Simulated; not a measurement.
**What a change does: geometry relaxation on NiSb**

System: NiSb (2 atoms in the cell).
Method of the first run: DFT, PBEsol, plane waves, PAW, no spin polarisation.

The structure is a generated one, with these elements put on the sites of a known structure type; it need not be a known phase. Text and figures count atoms from 1; the logs count them from 0 in places.

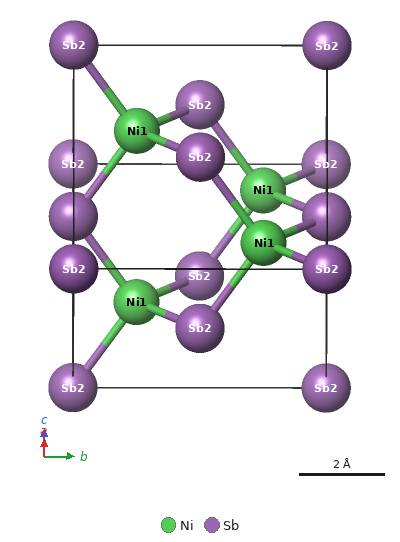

**Figure 1.** The input geometry (ball-and-stick view of the cell 4 times as large as that of the calculation, set on its symmetry axes, seen at an oblique angle; atoms are numbered from 1 in the order of the input). Near neighbours in the crystal (not all of them lie inside the picture): Ni has 4 Sb at 2.59 Å; Sb has 4 Ni at 2.59 Å.

**Input, the first run**
```yaml
crystal:
  lattice:
    - [0.0, 2.98845008, 2.98845008]
    - [2.98845008, 0.0, 2.98845008]
    - [2.98845008, 2.98845008, 0.0]
  atoms:
    - { symbol: Ni, position: [0.75, 0.75, 0.75] }
    - { symbol: Sb, position: [0.0, 0.0, 0.0] }
  symmetry: { tolerance: 0.0003 }
kpoints:
  mp_grid: { grid: [5, 5, 5], shift: [0, 0, 0] }
magnetization:
  spin_polarized: false
scf:
  occupations: { method: fermi_dirac, width: 0.01 }
hamiltonian:
  pseudopotentials: { kind: paw }
  xc: pbesol
basis:
  ecutwfc: 420
output:
  forces: true
  stress: true
  eigenvalues: true
  write_density: true
  write_potential: true
  elf: true
  volumetric_format: npy
relax:
  max_steps: 40
  cell: {}
```

Command:
```bash
dft run input.yaml --threads 1 --pin off --max-ram 2560MiB --backend cpu --events-out ev --progress --plain --runs-dir out
```

Hardware: 1 thread of Intel Xeon (Emerald Rapids), 192 GiB of memory available, shared host.

**Output, shortened to warnings, some set-up lines, iterations and results (the first run)**
```
Basis set: ecut = 420 eV, 1037 PW (Γ), exchange–correlation on 60×60×60 points (8 copies of the dense FFT grid, shifted against one another)
Symmetry: 24 space group operations
k-points: 10 of 125 (time reversal used)
Initial density: superposition of atomic densities (neutral atoms: chi_scale 0, normalization atom), corrected by the library's trained network
[...]
SCF iter   1: F=—  HF=-12212.226230 eV  |F-HF|=—  |Δ(HF+E_count)|=         —  Δρ=2.50e-2  dr2=2.50e-1  ethr=1.77e-3  ⟨swp⟩=6.8  Hψ=1018  notcnv=0
SCF iter   2: F=—  HF=-12212.221267 eV  |F-HF|=—  |Δ(HF+E_count)|=   4.96e-3  Δρ=1.91e-2  dr2=9.78e-2  ethr=7.58e-4  ⟨swp⟩=2.0  Hψ=384  notcnv=0  defer=7
SCF iter   3: F=—  HF=-12212.205601 eV  |F-HF|=—  |Δ(HF+E_count)|=   1.57e-2  Δρ=3.84e-3  dr2=1.23e-2  ethr=2.96e-4  ⟨swp⟩=2.0  Hψ=296  notcnv=0  defer=7
SCF iter   4: F=—  HF=-12212.204448 eV  |F-HF|=—  |Δ(HF+E_count)|=   1.15e-3  Δρ=1.82e-3  dr2=2.25e-3  ethr=3.71e-5  ⟨swp⟩=2.0  Hψ=242  notcnv=0  defer=7
SCF iter   5: F=—  HF=-12212.204401 eV  |F-HF|=—  |Δ(HF+E_count)|=   4.76e-5  Δρ=7.31e-4  dr2=3.09e-4  ethr=6.81e-6  ⟨swp⟩=2.0  Hψ=242  notcnv=0  defer=7
[... 49 lines ...]
SCF iter   7: F=—  HF=-12212.525822 eV  |F-HF|=—  |Δ(HF+E_count)|=   1.34e-8  Δρ=1.24e-6  dr2=7.39e-10  ethr=8.69e-11  ⟨swp⟩=2.0  Hψ=283  notcnv=0
SCF iter   8: F=—  HF=-12212.525822 eV  |F-HF|=—  |Δ(HF+E_count)|=  3.91e-10  Δρ=4.48e-7  dr2=7.53e-11  ethr=2.24e-12  ⟨swp⟩=2.4  Hψ=315  notcnv=0
SCF iter   9: F=-12212.525822 eV  HF=-12212.525822 eV  |F-HF|=1.82e-12  |Δ(HF+E_count)|=  7.28e-12  Δρ=3.36e-8  dr2=2.92e-13  ethr=1.00e-12  ⟨swp⟩=6.0  Hψ=945  notcnv=0
SCF 6 converged in 9 iterations: F = -12212.525822 eV  dr2 = 2.92e-13
relax step   6: F+E_penalty+E_count = -12212.52582220 eV  Δ(F+E_penalty+E_count) = +2.462e-3 eV  max|allowed force component| = 2.197e-17 eV/Å  Δτ_max = 0.0000 Å  P = +0.006 …
basis re-selected at this cell: Δ(F+E_penalty+E_count) = +2.462e-3 eV, ΔP = +0.007 GPa vs the last step (what re-selecting the basis moved, of the pressure what is left beyond the Pulay correction that the steps carried, after the strain that the cell walked since its last selection, with what the …
SCF converged after 9 iterations
Free energy (F): -12212.525822 eV
Harris-Foulkes:  -12212.525822 eV  (|F-HF|=1.82e-12)
Internal energy: -12212.524335 eV  (E = F + TS)
E sigma→0 (E₀):  -12212.525079 eV
Entropy (-TS):   -0.001487 eV (-0.743 meV/atom)
Fermi energy:    10.105710 eV
--- Per-component energies (eV) ---
  E_band       = -584.002220
  E_kinetic    = 492.938584
  E_local      = -6386.992203  (includes V_loc(G=0)·N_el)
  E_nonlocal   = 1006.493032
  E_hartree    = 2768.338530
  E_xc         = -221.131030
  E_vxc        = -204.914045  (∫ρ·V_xc dr)
  E_paw        = -6100.413709  (= ΣΔE_a)
  E_vpaw       = -1028.205163  (= ΣTr[D̂ρ^β])
  E_aug_tail   = 0.000554  (compensation charges beyond the density's cutoff)
  E_ewald      = -3772.287239
  E_core_change = 0.529146  (= ΣΔE_core)
  E_smearing   = -0.001487  (= −TS)
  E_closure    = 0.000000  (closes the sum)
  Σ components = -12212.525822   (vs F -12212.525822, Δ=0.00e0)
--- Forces (eV/Å), atoms counted from 1 ---
  atom   1  Ni    -0.00000000    -0.00000000     0.00000000
  atom   2  Sb    -0.00000000     0.00000000     0.00000000
  max |Σ_I F_I| component: 3.33e-16 eV/Å
--- Stress (GPa, compression-positive) ---
        0.006153       0.000000       0.000000
        0.000000       0.006153       0.000000
        0.000000       0.000000       0.006153
  P = ⅓ Tr σ = 0.0062 GPa (0.062 kbar)
--- Relaxed structure (5 steps of the walk, 5 accepted, 1 SCFs on fresh bases) ---
  F+E_penalty+E_count = -12212.52582220 eV   max|allowed force component| = 2.197e-17 eV/Å   (the final SCF, on the basis selected at the relaxed cell)
  cell:  # Å, volume = 44.6290 Å³
    - [-5.885154697994407e-33, 2.8153273555074354, 2.8153273555074354]
    - [2.8153273555074354, -4.445712098701402e-33, 2.8153273555074354]
[...]
```

The input of the second run differs as follows (lines with − go, lines with + come):
```diff
-  occupations: { method: fermi_dirac, width: 0.01 }
+  occupations: { method: fermi_dirac, width: 0.0834 }
```

Predict how the results change.

The energy of the second run (smearing taken to zero) is 4.0 meV per atom lower, which measures how much it depends on this numerical setting. The volume per atom goes from 22.31 to 22.28 Å³. The free energy holds the term −TS of the smearing, so it falls as the width grows. The SCF takes 40 iterations over all geometry steps against 47.

**Output, shortened to warnings, some set-up lines, iterations and results (the second run)**
```
Basis set: ecut = 420 eV, 1037 PW (Γ), exchange–correlation on 60×60×60 points (8 copies of the dense FFT grid, shifted against one another)
Symmetry: 24 space group operations
k-points: 10 of 125 (time reversal used)
Initial density: superposition of atomic densities (neutral atoms: chi_scale 0, normalization atom), corrected by the library's trained network
[...]
SCF iter   1: F=—  HF=-12212.262974 eV  |F-HF|=—  |Δ(HF+E_count)|=         —  Δρ=2.50e-2  dr2=2.52e-1  ethr=1.77e-3  ⟨swp⟩=5.5  Hψ=966  notcnv=0
SCF iter   2: F=—  HF=-12212.251657 eV  |F-HF|=—  |Δ(HF+E_count)|=   1.13e-2  Δρ=1.57e-2  dr2=6.31e-2  ethr=7.64e-4  ⟨swp⟩=2.0  Hψ=383  notcnv=0  defer=2
SCF iter   3: F=—  HF=-12212.242248 eV  |F-HF|=—  |Δ(HF+E_count)|=   9.41e-3  Δρ=4.76e-3  dr2=1.33e-2  ethr=1.91e-4  ⟨swp⟩=2.0  Hψ=307  notcnv=0  defer=2
SCF iter   4: F=—  HF=-12212.241359 eV  |F-HF|=—  |Δ(HF+E_count)|=   8.89e-4  Δρ=6.91e-4  dr2=1.68e-4  ethr=4.03e-5  ⟨swp⟩=1.0  Hψ=208  notcnv=0  defer=2
SCF iter   5: F=—  HF=-12212.241395 eV  |F-HF|=—  |Δ(HF+E_count)|=   3.54e-5  Δρ=3.70e-4  dr2=3.86e-5  ethr=5.08e-7  ⟨swp⟩=2.0  Hψ=328  notcnv=0  defer=2
[... 42 lines ...]
SCF iter   6: F=—  HF=-12212.565968 eV  |F-HF|=—  |Δ(HF+E_count)|=  4.00e-11  Δρ=3.46e-6  dr2=3.34e-9  ethr=4.46e-10  ⟨swp⟩=2.4  Hψ=339  notcnv=0
SCF iter   7: F=—  HF=-12212.565968 eV  |F-HF|=—  |Δ(HF+E_count)|=   3.37e-9  Δρ=6.30e-7  dr2=1.93e-10  ethr=1.01e-11  ⟨swp⟩=2.2  Hψ=285  notcnv=0
SCF iter   8: F=-12212.565968 eV  HF=-12212.565968 eV  |F-HF|=3.64e-12  |Δ(HF+E_count)|=  4.91e-11  Δρ=9.59e-8  dr2=5.03e-12  ethr=1.00e-12  ⟨swp⟩=5.0  Hψ=1051  notcnv=0
SCF 6 converged in 8 iterations: F = -12212.565968 eV  dr2 = 5.03e-12
relax step   6: F+E_penalty+E_count = -12212.56596843 eV  Δ(F+E_penalty+E_count) = +2.529e-3 eV  max|allowed force component| = 3.007e-17 eV/Å  Δτ_max = 0.0000 Å  P = +0.007 …
basis re-selected at this cell: Δ(F+E_penalty+E_count) = +2.529e-3 eV, ΔP = +0.009 GPa vs the last step (what re-selecting the basis moved, of the pressure what is left beyond the Pulay correction that the steps carried, after the strain that the cell walked since its last selection, with what the …
SCF converged after 8 iterations
Free energy (F): -12212.565968 eV
Harris-Foulkes:  -12212.565968 eV  (|F-HF|=3.64e-12)
Internal energy: -12212.500178 eV  (E = F + TS)
E sigma→0 (E₀):  -12212.533073 eV
Entropy (-TS):   -0.065791 eV (-32.895 meV/atom)
Fermi energy:    10.127766 eV
--- Per-component energies (eV) ---
  E_band       = -583.387037
  E_kinetic    = 492.980567
  E_local      = -6383.869174  (includes V_loc(G=0)·N_el)
  E_nonlocal   = 1006.646996
  E_hartree    = 2767.104112
  E_xc         = -221.115985
  E_vxc        = -204.897359  (∫ρ·V_xc dr)
  E_paw        = -6100.555162  (= ΣΔE_a)
  E_vpaw       = -1028.456859  (= ΣTr[D̂ρ^β])
  E_aug_tail   = 0.000548  (compensation charges beyond the density's cutoff)
  E_ewald      = -3774.221225
  E_core_change = 0.529146  (= ΣΔE_core)
  E_smearing   = -0.065791  (= −TS)
  E_closure    = 0.000000  (closes the sum)
  Σ components = -12212.565968   (vs F -12212.565968, Δ=0.00e0)
--- Forces (eV/Å), atoms counted from 1 ---
  atom   1  Ni    -0.00000000    -0.00000000     0.00000000
  atom   2  Sb    -0.00000000     0.00000000    -0.00000000
  max |Σ_I F_I| component: 1.97e-16 eV/Å
--- Stress (GPa, compression-positive) ---
        0.007495       0.000000       0.000000
        0.000000       0.007495      -0.000000
        0.000000      -0.000000       0.007495
  P = ⅓ Tr σ = 0.0075 GPa (0.075 kbar)
--- Relaxed structure (5 steps of the walk, 5 accepted, 1 SCFs on fresh bases) ---
  F+E_penalty+E_count = -12212.56596843 eV   max|allowed force component| = 3.007e-17 eV/Å   (the final SCF, on the basis selected at the relaxed cell)
  cell:  # Å, volume = 44.5604 Å³
    - [-1.3317950786589792e-33, 2.8138847259434763, 2.8138847259434763]
    - [2.8138847259434763, -6.512680412006996e-33, 2.8138847259434763]
[...]
```

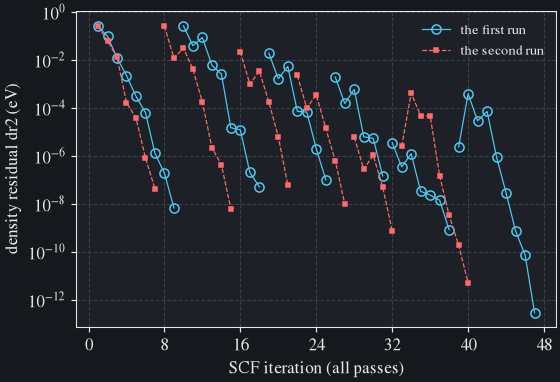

**Figure 2.** Convergence of the two runs: density residual dr2 against the SCF iteration. A break in a curve parts two SCF passes. The first run takes 47 iterations in all, and the second run takes 40.

**The two runs side by side**

```csv
quantity,the first run,the second run
outcome,converged,converged
free energy per atom (eV),−6106.2629,−6106.2830
"energy per atom, smearing taken to zero (eV)",−6106.2625,−6106.2665
pressure (GPa),0.01,0.01
volume per atom (Å³),22.31,22.28
largest force (eV/Å),0.000,0.000
SCF iterations,47,40
irreducible k-points,10,10
wall time (shared host),11 s,9.7 s
```

For both runs: The run has no spin polarisation, so a magnetic state may lie lower.
